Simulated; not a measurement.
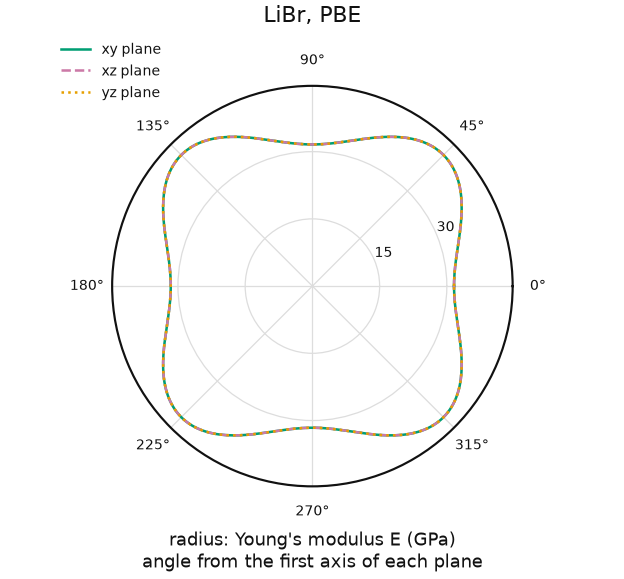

The plot gives the computed Young's modulus as a function of direction in the xy, xz and yz planes for LiBr, space group Fm-3m (No. 225) (cell built by us, not taken from a database).

The given structure:
```yaml
crystal:
  lattice:
    - [0.00000, 2.75550, 2.75550]
    - [2.75550, 0.00000, 2.75550]
    - [2.75550, 2.75550, 0.00000]
  atoms:
    - { symbol: Li, position: [0.00000, 0.00000, 0.00000] }
    - { symbol: Br, position: [0.50000, 0.50000, 0.50000] }
```

How it was computed, with an electronic-structure code: elastic stress-strain coefficients at zero temperature from small strains of the given cell, Voigt order xx yy zz yz xz xy, Cartesian axes of the cell vectors; plane waves with PAW datasets, Γ-centred k mesh. Level: PBE, no spin polarisation.

- wave cutoff: 420 eV
- k mesh: 8×8×8
- occupations: fixed
- ions: relaxed
- strain amplitude: 0.002

This calculation gives: bulk modulus 25.7 GPa, shear modulus 16.0 GPa, least Young's modulus over all directions 31.6 GPa and largest 46.1 GPa.

Now Br is replaced by Cl on all its sites, which gives LiCl in the same structure (cell of 17.08 Å³/atom against 20.92). How do these quantities change?

The bulk modulus rises from 25.7 to 31.8 GPa (+24 %), the shear modulus rises from 16.0 to 20.3 GPa (+27 %), the least Young's modulus over all directions rises from 31.6 to 38.5 GPa (+22 %) and the largest rises from 46.1 to 59.2 GPa (+28 %).

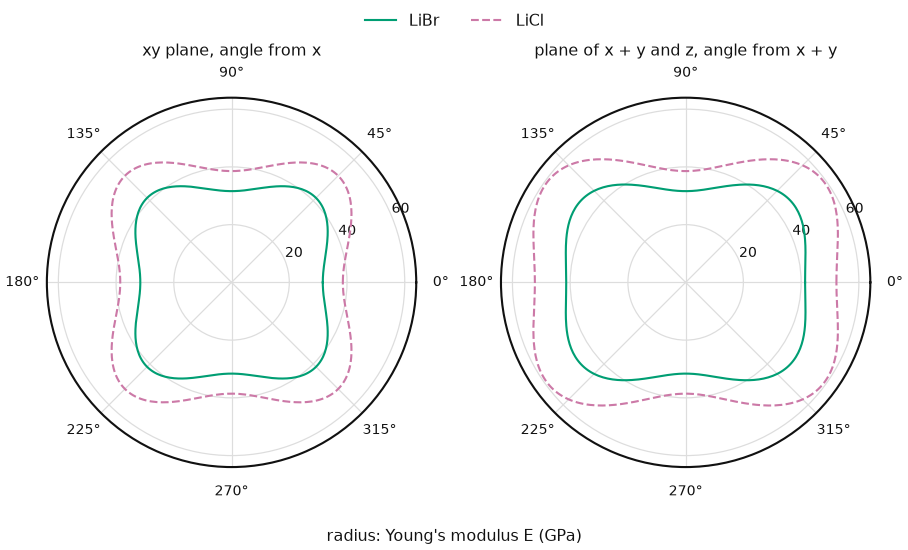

The two results together.

Of two timed runs behind this (PBE elastic-constant; inputs of 2 atoms), the shorter needed 6.5 s of wall time and the longer 6.6 s, on one thread of Arm Neoverse V1 or Arm Neoverse V2. Launch command: `dft run input.yaml --threads 1 --pin off --max-ram 2560MiB --backend cpu --events-out ev --progress --plain --runs-dir out`. The hosts were shared with other jobs. The program was a development build.
